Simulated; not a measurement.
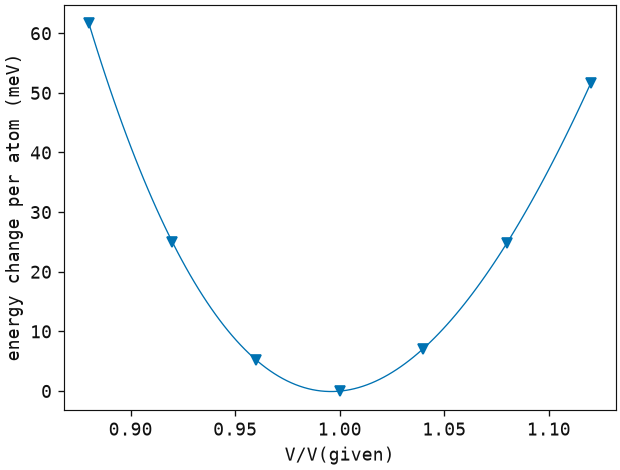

The plot gives the computed energy change per atom against V/V(given).

How it was computed, with an electronic-structure code: plane-wave DFT, scalar-relativistic PAW made under PBE with cores redone for the functional, no dispersion; the given relaxed cell is scaled uniformly, energy at zero smearing counts from the unscaled cell, pressure at the given Fermi-Dirac smearing is positive in compression. Level: r2SCAN, no spin polarisation.

Q: For which of these solids was it computed?
A. Lu, P6_3/mmc (No. 194), 29.1 Å³/atom
B. Rb, Fd-3m (No. 227), 141.8 Å³/atom
C. Ni, Im-3m (No. 229), 10.5 Å³/atom

A: A, Lu: energy change per atom from 0.00 meV to 61.68 meV, V0 29.01 Å³/atom, B0 43 GPa. The others give: Ni, energy change per atom from 0 meV to 130 meV, V0 10.43 Å³/atom, B0 228 GPa; Rb, energy change per atom from 0.00 meV to 6.46 meV, V0 142.5 Å³/atom, B0 0.784 GPa.

For Ni, limits of the calculation: held non-magnetic: a magnetic state may lie lower.

Cost: 21 timed runs behind this (r2SCAN equation of state) took 4.5 s to 1.7 min of wall time each (median 19 s), on one thread of Intel Xeon Platinum 8259CL (Skylake/Cascade Lake). The hosts were shared, and the program was a development build.
